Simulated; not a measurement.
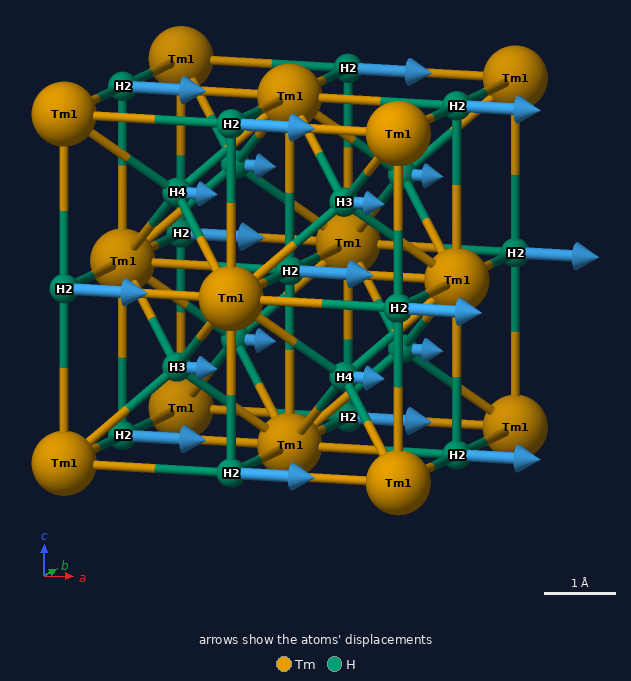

The lowest optical mode of solid TmH$_{3}$ (a generated structure), space group Fm-3m (No. 225), at the zone centre. The blue arrows give the relative displacements of the atoms. Style: ball-and-stick. Shown: the conventional cell (4 times the calculation's cell), slightly off an axis. Lengths and directions refer to the drawn axes.

The calculation used an electronic-structure code, DFT PBE, scalar-relativistic, plane waves, PAW; 4f electrons in the core of a trivalent norm-conserving potential.

Input
```yaml
crystal:
  lattice:
    - [0.0, 2.5222000367, 2.5222000367]
    - [2.5222000367, 0.0, 2.5222000367]
    - [2.5222000367, 2.5222000367, 0.0]
  atoms:
    - { symbol: Tm, position: [0.0, 0.0, 0.0] }
    - { symbol: H, position: [0.5, 0.5, 0.5] }
    - { symbol: H, position: [0.25, 0.25, 0.25] }
    - { symbol: H, position: [0.75, 0.75, 0.75] }
basis:
  ecutwfc: 690
kpoints:
  mp_grid: { grid: [16, 16, 16] }
hamiltonian:
  xc: pbe
  pseudopotentials:
    kind: paw
    paw: { Tm: "pseudopotentials/pbe/nc/lanthanide_3plus/Tm.nc.paw" }
scf:
  occupations: { method: fermi_dirac, width: 0.15 }
output:
  eigenvalues: true
phonons:
  method: dfpt
  eigenvectors: true
```

Launched with:
```bash
dft run input.yaml --threads 1 --pin off --max-ram 2560MiB --backend cpu --events-out ev --progress --plain --runs-dir out
```

The frequencies depend somewhat on the k-mesh and the smearing.

Question: Is this crystal at a minimum with respect to the drawn distortion?

Answer: No. This is the T₁u mode (triply degenerate; one member of the set is drawn) at 239i cm⁻¹, the lowest optical level, infrared-active by symmetry. The Tm atoms hardly move; the kinetic energy is shared as H 99 %, Tm 1 %. In this calculation the crystal has no gap, so free carriers would screen its infrared response. The frequency is imaginary, so the structure is unstable against this distortion. Freezing in the drawn pattern lowers the space group from Fm-3m to I4mm (No. 107).

Run time: the PBE phonon run behind this needed 2.7 min on one thread of Intel Xeon at 2.5 GHz (Skylake/Cascade Lake), with a peak memory of 0.94 GiB. The host was shared with other jobs. The program was a development build.
